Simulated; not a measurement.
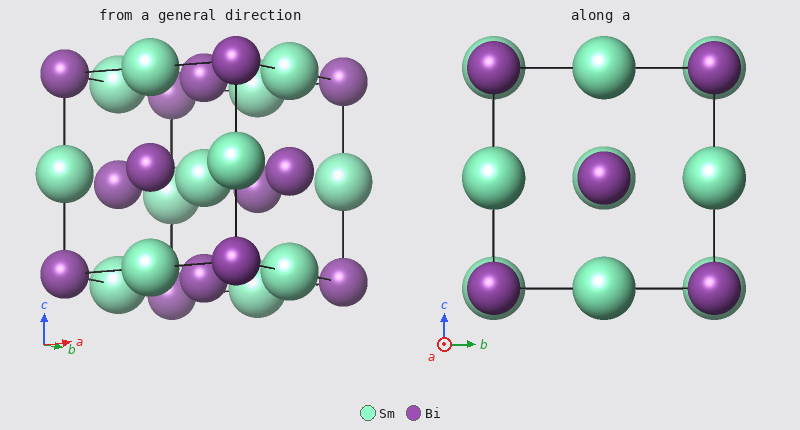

Drawn in the spheres-only manner and seen from a general direction and along the a axis. Lines trace the edges of the conventional unit cell.

Formula?

Answer. SmBi. The cell holds 4 Sm, 4 Bi, counting shared atoms by their share.

Lattice type?

Answer. Face-centred cubic.

State the space group and its number.

Answer. Fm-3m (No. 225), with Sm on 4b and Bi on 4a.

What is the name of this structure type?

Answer. Rock salt (NaCl type).

Its origin is a structure type known for this compound. Earlier steps of the study may have refined or changed the cell and positions. It was run through an electronic-structure code as a DFT input.

The run behind this (4 atoms in its input, 2 SCF iterations) took 3.7 min of wall time on 2 threads of Arm Neoverse V2, with a peak memory of 2.1 GiB. The host was shared, so the time is rough. The program was a development build.
